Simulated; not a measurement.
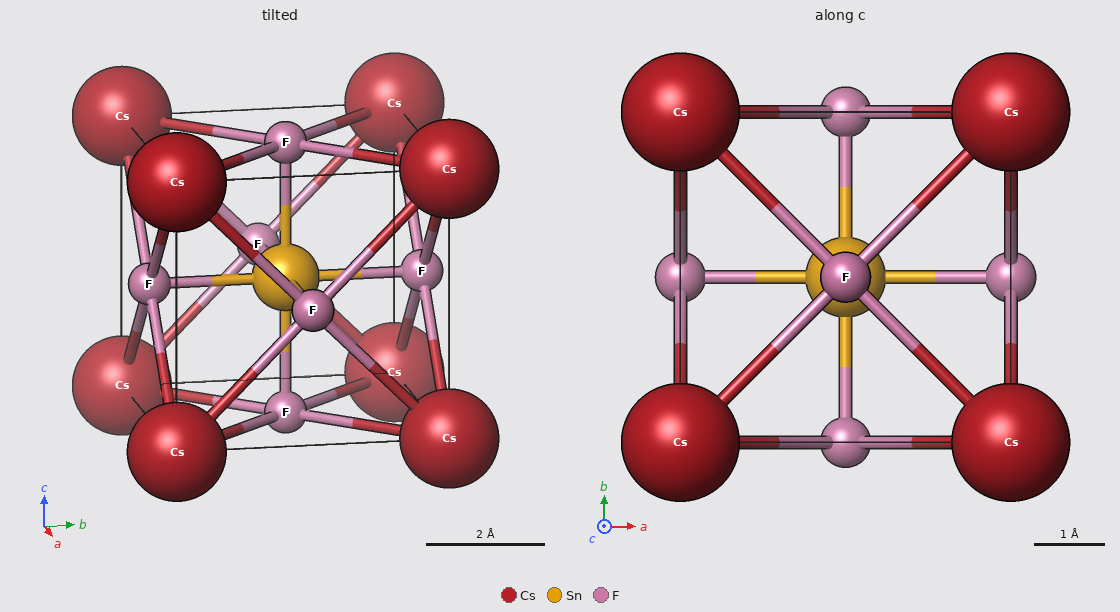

The image is a ball-and-stick drawing of a crystal, viewed slightly off an axis and along the c axis. Atoms at the boundary of the conventional unit cell (the box) are drawn once for each face, edge or corner they touch.

CsSnF3, cubic perovskite, space group Pm-3m (No. 221), a = 4.734 Å, b = 4.734 Å, c = 4.734 Å, α = 90.00°, β = 90.00°, γ = 90.00°. The initial geometry was a structure type filled with these elements by a generator (whether the compound takes this form wasn't checked). Earlier steps of the study, as a rule a relaxation of our own, may have changed the cell and positions, so they can lie some per cent off the listed ones. It was run through an electronic-structure code as a DFT input.

This one geometry was computed with an electronic-structure code (DFT, plane waves, PAW) at three levels of theory: HSE06, r2SCAN and PBE. It was relaxed beforehand with r2SCAN.

Which level gives the highest pressure at this volume, and what does that say about its equilibrium volume?

Answer. Highest: PBE (2.1 GPa), which points to the largest equilibrium volume. Lowest, with the smallest volume: r2SCAN (0.0 GPa). Levels within 0.5 GPa of each other can't be told apart.

How does the band gap change with the level of theory?

Answer. PBE: a gap of 1.53 eV, direct; r2SCAN: a gap of 1.77 eV, direct; HSE06: a gap of 2.33 eV, direct.

Collect the results in a table.

Answer.
| level | cutoff (eV) | k-mesh of the run's cell | gap (eV) | pressure (GPa) |
| --- | --- | --- | --- | --- |
| HSE06 | 420 | 4×4×4 | 2.33 | 1.1 |
| r2SCAN | 500 | 6×6×6 | 1.77 | 0.0 |
| PBE | 420 | 6×6×6 | 1.53 | 2.1 |

Gaps are taken on the k-mesh, the band path or extra points of each run.

Wall-clock times with 5 atoms in the input: PBE single point, 1.3 s; r2SCAN single point, 3.3 s; HSE06 single point, 39 s. They ran on 4 threads of Arm Neoverse V1. Launch command: `dft run input.yaml --threads 4 --pin off --max-ram 4608MiB --backend cpu --events-out ev --progress --plain --runs-dir out`. The times give a sense of scale, and aren't a controlled comparison. The hosts were shared, so the times are rough. The program was a development build.
